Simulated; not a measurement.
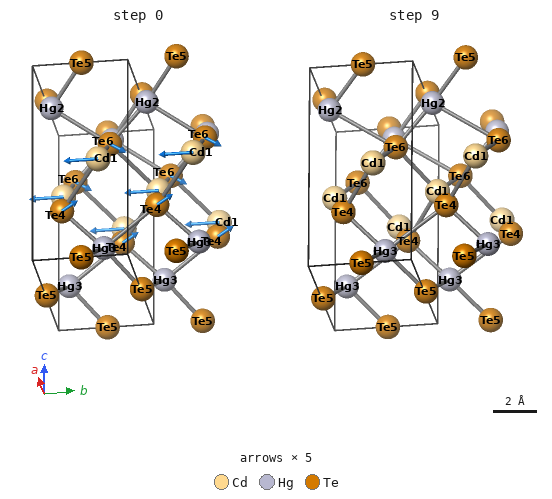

The structure of a crystal of CdHg2Te3 (a generated structure, set up in C2) (coarse preliminary run) before (left) and after (right) a relaxation, at one scale. The blue arrows give the displacements (the part carried along by the change of the cell is left out), magnified 5 times.

The picture is a ball-and-stick view of the conventional cell (2 times the calculation's cell), repeated 1 × 2 × 1 with one cell outlined, seen from a free direction. Lengths and directions refer to the drawn axes.

Method: DFT PBE, scalar-relativistic, plane waves, PAW. (plane-wave cutoff 420 eV; k-point mesh 6 × 6 × 2; occupations gaussian; smearing width 0.1 eV; no spin polarisation; cell and atoms relaxed; force threshold 0.04 eV/Å; at most 70 steps)

Q: Describe what moved and what it gained.

A: After 8 accepted moves (9 points after the start) the energy has fallen by 71.0 meV per atom. Largest force component: 0.75 eV/Å at the start, 0.021 eV/Å at the end. The pressure goes from 4.85 to 0.00 GPa. At 1 point the geometry stayed and the basis and grid were re-selected for the new cell (energy shift of 0.7 meV per atom at most each time). Cd1 moves most relative to the cell: 0.33 Å along −b. Largest moves by element: Cd 0.33 Å, Te 0.18 Å, Hg 0.01 Å. Cell: a 7.876 → 7.919 Å (+0.5 %), b 4.547 → 4.915 Å (+8.1 %), c 10.150 → 10.548 Å (+3.9 %), β 90.0° → 94.6°. Volume +12.6 %. Some distances before and after: Hg2–Te6 3.260 → 3.622 Å, Cd1–Te4 3.260 → 2.963 Å, Cd1–Te4 (another image) 2.649 → 2.850 Å, Hg2–Te5 3.260 → 3.434 Å. Bond angles that change, for instance: Te4–Cd1–Te6 169.2° → 149.2°, Cd1–Te6–Hg2 104.2° → 112.6°, Te4–Cd1–Te6 103.2° → 109.9°. The space group stays C2 (No. 5).

Run time: the PBE cell relaxation behind this (6 atoms in its input) needed 2.3 min on one thread of Intel Xeon 6975P-C (Granite Rapids), with a peak memory of 0.64 GiB. The command was `dft run input.yaml --threads 1 --pin off --max-ram 2560MiB --backend cpu --events-out ev --progress --plain --runs-dir out`. The host was shared, so the time is rough. The program was a development build.
